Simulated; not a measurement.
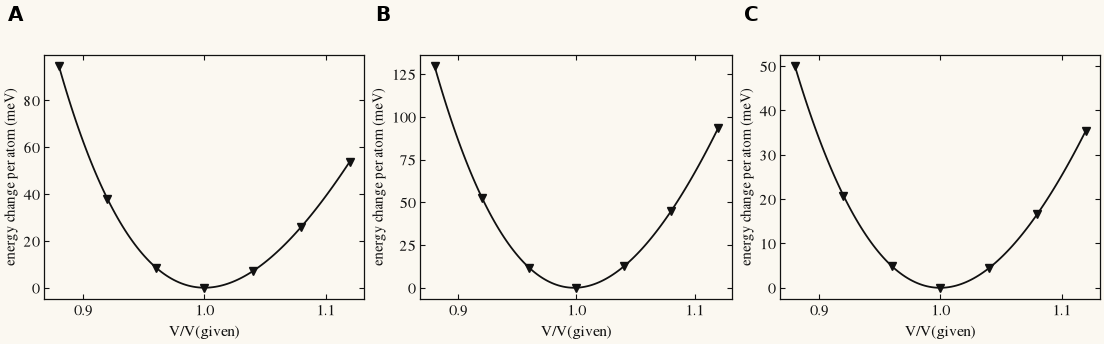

Each panel shows the energy change per atom against V/V(given) for one of these solids: Au, Fd-3m (No. 227), 29.2 Å³/atom; Be, P6/mmm (No. 191), 8.1 Å³/atom; V, P6_3/mmc (No. 194), 13.9 Å³/atom.

Calculation: plane-wave DFT, scalar-relativistic PAW made under PBE with cores redone for the functional, no dispersion; the given relaxed cell is scaled uniformly, energy at zero smearing counts from the unscaled cell, pressure at the given Fermi-Dirac smearing is positive in compression. Level: PBE, no spin polarisation.

Question: Match the panels to the solids.

Answer: A is Au (energy change per atom from 0.00 meV to 94.49 meV, V0 29.22 Å³/atom, B0 53.5 GPa); B is V (energy change per atom from 0 meV to 129 meV, V0 13.84 Å³/atom, B0 175 GPa); C is Be (energy change per atom from 0.00 meV to 49.94 meV, V0 8.068 Å³/atom, B0 115 GPa).

Run times: 21 timed runs behind this (PBE equation of state; inputs of 2 to 4 atoms) took 2.8 to 17 s of wall time each (median 5.1 s), on one thread of Intel Xeon Platinum 8259CL (Skylake/Cascade Lake). The hosts were shared, and the program was a development build.
